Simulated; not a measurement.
Input

```
crystal:
  lattice:
    - [3.1284, 0.0, 0.0]
    - [-1.5642, 2.7092738732, 0.0]
    - [0.0, 0.0, 42.3539999998]
  atoms:
    - { symbol: S, position: [0.6666666667, 0.3333333333, 0.2131130205] }
    - { symbol: Mo, position: [0.3333333333, 0.6666666667, 0.2503095488] }
    - { symbol: S, position: [0.6666666667, 0.3333333333, 0.287474552] }
    - { symbol: S, position: [0.3333333333, 0.6666666667, 0.3565496251] }
    - { symbol: Mo, position: [0.6666666667, 0.3333333333, 0.3937146284] }
    - { symbol: S, position: [0.3333333333, 0.6666666667, 0.4309111567] }
  periodic: [true, true, false]
scf:
  occupations: { method: gaussian, width: 0.01 }
  n_extra_bands: 8
output:
  eigenvalues: true
  eigenstates:
    kpoints:
      - [0.333333, 0.333333, 0.0]
      - [0.0, 0.0, 0.0]
      - [0.166667, 0.166667, 0.0]
      - [0.175, 0.175, 0.0]
      - [0.183333, 0.183333, 0.0]
    top_band: c8
    e_range: [-2.5, 3]
  write_density: true
  write_potential: true
  elf: true
  volumetric_format: npy
kpoints:
  mp_grid: { grid: [6, 6, 1] }
hamiltonian:
  xc: hse06
```

Launched as:

```sh
dft run input.yaml --threads 4 --pin off --max-ram 14336MiB --backend cpu --events-out ev --progress --plain --runs-dir out
```

Computed without spin polarisation.

Method: DFT HSE06, scalar-relativistic, plane waves, PAW.

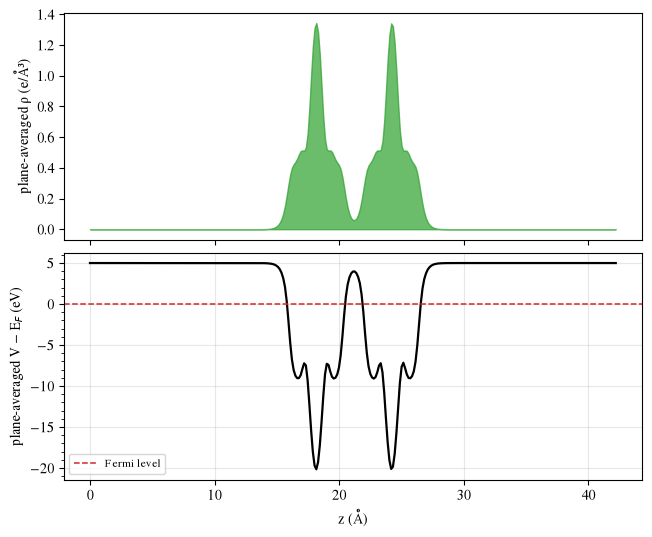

MoS2. Plane average of the electrostatic potential (local pseudopotential plus Hartree) felt by an electron and of the valence electron density across the slab.

In a PAW calculation such maps are meaningful between the atoms, not at the nuclei.

> How far above the Fermi level of the calculation is the vacuum level?

5.0 eV. The slab has a gap, so the Fermi level lies inside it and this isn't a work function in the metallic sense.

> How thick is the slab, and how wide the vacuum?

The outermost nuclei are 9.2 Å apart, in 6 atomic planes; the empty part of the cell is 33.1 Å wide.

Timing: the HSE06 single point behind this (6 atoms in its input) took 3.4 min on 4 threads of Intel Xeon Platinum 8375C (Ice Lake), with a peak memory of 5 GiB. The host was shared, and the program was a development build.
